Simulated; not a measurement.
**Se: a failed or faulty run and its cure**

System: Se (1 atom in the cell).
Method of the first run: DFT, LDA, plane waves, PAW.

Text and figures count atoms from 1; the logs count them from 0 in places.

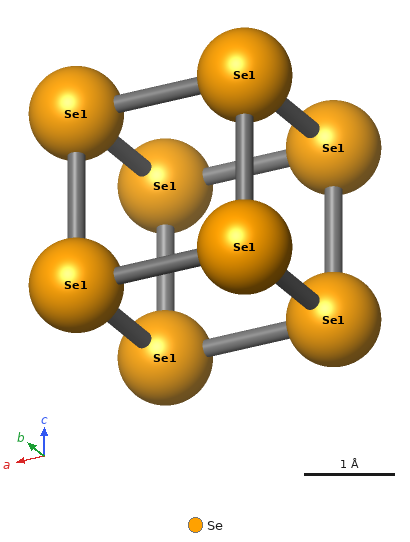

The structure as given in the input (ball-and-stick view of the cell of the calculation, seen at an oblique angle; atoms are numbered from 1 in the order of the input). An atom can appear more than once, as a periodic image. Near neighbours in the periodic cell (some may lie outside the picture): Se has 6 Se at 2.12 Å.

## Input, the first run
```yaml
crystal:
  lattice:
    - [2.1220834487, 0.0, 0.0]
    - [0.0, 2.1220834487, 0.0]
    - [0.0, 0.0, 2.1220834487]
  atoms:
    - { symbol: Se, position: [0.0, 0.0, 0.0] }
kpoints:
  mp_grid: { grid: [13, 13, 13] }
scf:
  occupations: { method: fermi_dirac, width: 0.3 }
  n_extra_bands: 0
  max_iter: 100
hamiltonian:
  xc: lda
  pseudopotentials: { kind: paw, core: large }
output:
  forces: true
  stress: true
  eigenvalues: true
```

Launched with:
```bash
dft run input.yaml --threads 1 --pin off --max-ram 2048MiB --backend cpu --events-out ev --progress --plain --runs-dir out
```

Hardware: 1 thread of Arm Neoverse V1, 24 GiB of memory available, shared host.

## Output (the first run)
```
Error: inconsistent input (scf.n_extra_bands, scf.occupations.method): n_bands = 3 leaves no empty band above the 3 bands per channel that the deck's 6 electrons occupy, and the occupations search for the Fermi level (a smearing at a finite width, or tetrahedra): a level found among occupied bands alone can fill a metal as an insulator; raise scf.n_extra_bands until at least 4 bands are solved (omitted, it auto-derives to 7) (see scf.n_extra_bands in the input reference)
```

### What went wrong, and how is the input to be mended?

A setting was made wrong on purpose: too few bands (`scf.n_extra_bands` and `scf.occupations`). Smearing needs empty bands above the Fermi level. The program refused the input: “inconsistent input (scf.n_extra_bands, scf.occupations.method): n_bands = 3 leaves no empty band above the 3 bands per channel that the deck's 6 electrons occupy, and the occupations search for the Fermi level (a smearing at a finite width, or tetrahedra): a level found among occupied bands alone can fill a metal as an insulator …”

A run of the same system that converges differs from this input as follows (lines with − go, lines with + come):
```diff
-  occupations: { method: fermi_dirac, width: 0.3 }
-  n_extra_bands: 0
-  max_iter: 100
+  occupations: { method: fermi_dirac, width: 0.08 }
```

## Output, shortened to warnings, some set-up lines, iterations and results (the second run)
```
Basis set: ecut = 420 eV, 179 PW (Γ)
Symmetry: 48 space group operations
k-points: 84 of 2197
Initial density: superposition of atomic densities (chi_scale 0.1, normalization cell)
[...]
SCF iter   1: F=—  HF=-2486.346058 eV  |F-HF|=—  |Δ(HF+E_count)|=         —  Δρ=5.23e-2  dr2=1.27e-1  ethr=3.10e-3  ⟨swp⟩=6.5  Hψ=5707  notcnv=0
SCF iter   2: F=—  HF=-2486.184299 eV  |F-HF|=—  |Δ(HF+E_count)|=   1.62e-1  Δρ=2.25e-2  dr2=2.15e-2  ethr=2.12e-3  ⟨swp⟩=2.9  Hψ=1737  notcnv=0  defer=12
SCF iter   3: F=—  HF=-2486.146771 eV  |F-HF|=—  |Δ(HF+E_count)|=   3.75e-2  Δρ=6.80e-4  dr2=1.44e-5  ethr=3.58e-4  ⟨swp⟩=2.4  Hψ=1184  notcnv=0  defer=13
SCF iter   4: F=—  HF=-2486.146755 eV  |F-HF|=—  |Δ(HF+E_count)|=   1.60e-5  Δρ=1.72e-4  dr2=7.59e-7  ethr=2.40e-7  ⟨swp⟩=3.2  Hψ=998  notcnv=0  defer=13
SCF iter   5: F=-2486.146757 eV  HF=-2486.146757 eV  |F-HF|=3.29e-9  |Δ(HF+E_count)|=   2.06e-6  Δρ=1.76e-5  dr2=1.35e-8  ethr=1.67e-9  ⟨swp⟩=9.6  Hψ=4010  notcnv=0
SCF 1 converged in 5 iterations: F = -2486.146757 eV  dr2 = 1.35e-8
SCF converged after 5 iterations
Free energy (F): -2486.146757 eV
Harris-Foulkes:  -2486.146757 eV  (|F-HF|=3.29e-9)
Internal energy: -2486.140706 eV  (E = F + TS)
E sigma→0 (E₀):  -2486.143732 eV
Entropy (-TS):   -0.006051 eV (-6.051 meV/atom)
Fermi energy:    25.216665 eV
--- Per-component energies (eV) ---
  E_band       = 79.452709
  E_kinetic    = 127.439014
  E_local      = -13.462126  (includes V_loc(G=0)·N_el)
  E_nonlocal   = 64.548494
  E_hartree    = 3.990873
  E_xc         = -199.074463
  E_vxc        = -96.075495  (∫ρ·V_xc dr)
  E_paw        = -2123.199963  (= ΣΔE_a)
  E_vpaw       = -10.979085  (= ΣTr[D̂ρ^β])
  E_aug_tail   = 0.000001  (compensation charges beyond the density's cutoff)
  E_ewald      = -346.550651
  E_core_change = 0.168114  (= ΣΔE_core)
  E_smearing   = -0.006051  (= −TS)
  E_closure    = 0.000000  (closes the sum)
  Σ components = -2486.146757   (vs F -2486.146757, Δ=0.00e0)
--- Forces (eV/Å), atoms counted from 1 ---
  atom   1  Se    -0.00000000    -0.00000000    -0.00000000
  max |Σ_I F_I| component: 1.85e-32 eV/Å
--- Stress (GPa, compression-positive) ---
      320.357249      -0.000000      -0.000000
       -0.000000     320.357249       0.000000
        0.000000       0.000000     320.357249
  P = ⅓ Tr σ = 320.3572 GPa (3203.572 kbar)
```

## The two runs side by side

```csv
quantity,the first run,the second run
outcome,refused,converged
free energy per atom (eV),–,−2486.1468
pressure (GPa),–,320.36
volume per atom (Å³),–,9.56
largest force (eV/Å),–,0.000
SCF iterations,–,5
irreducible k-points,–,84
plane waves at Γ,–,179
```

Notes on the second run: The cell is under a pressure of 320 GPa at this level, so it is not at its volume of zero pressure.
